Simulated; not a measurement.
Consider ThSi2.

Input

```
crystal:
  lattice:
    - [4.179359031, 0.0, 0.0]
    - [-2.0896795155, 3.6194310923, 0.0]
    - [0.0, 0.0, 4.2197518854]
  atoms:
    - { symbol: Th, position: [0.0, 0.0, 0.0] }
    - { symbol: Si, position: [0.3333333333, 0.6666666667, 0.5] }
    - { symbol: Si, position: [0.6666666667, 0.3333333333, 0.5] }
basis:
  ecutwfc: 420
  ecutrho_ratio: 4
kpoints:
  mp_grid: { grid: [10, 10, 8] }
hamiltonian:
  xc: pbe
scf:
  occupations: { method: gaussian, width: 0.05 }
output:
  forces: true
  stress: true
  eigenvalues: true
  write_density: true
  write_potential: true
  elf: true
  volumetric_format: npy
relax:
  f_tol: 0.01
  max_steps: 40
  cell: { stress_tol: 0.1, fix: [volume] }
```

Launched as:

```sh
dft run input.yaml --threads 2 --pin off --max-ram 2662MiB --backend cpu --events-out ev --progress --plain --runs-dir out
```

Below, planes, directions and counts refer to the conventional cell (a = 4.18 Å, b = 4.18 Å, c = 4.21 Å, α = 90.00°, β = 90.00°, γ = 120.00°).

The fields are those of the relaxed geometry.

Space group P6/mmm; started from the AlB2 prototype; changed on purpose from its base cell (volume × 1.040); computed pressure about −4 GPa in this cell.

The calculation used DFT PBE, scalar-relativistic, plane waves, PAW.

**What can the converged valence pseudo-density and electron localisation function tell about the bonding?**

Th–Si (3.20 Å): the density is about 0.19 e/Å³ at the midpoint; the ELF peaks at about 0.70 in the valence shell of Si, 1.0 Å from its nucleus, and drops to about 0.20 between the two atoms.

**Does the calculation give a band gap?**

It has no gap at the Fermi level in this calculation.

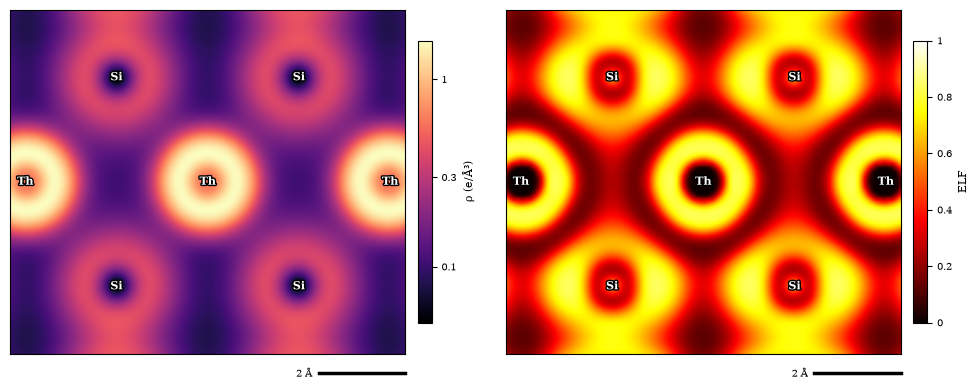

Computed valence pseudo-density and electron localisation function on the (110) plane of the conventional cell, in this order. 

Time and hardware: a run of the PBE fixed-volume relaxation behind this (3 atoms in its input) took 7.1 s of wall time on 2 threads (processor not recorded). The program was a development build.
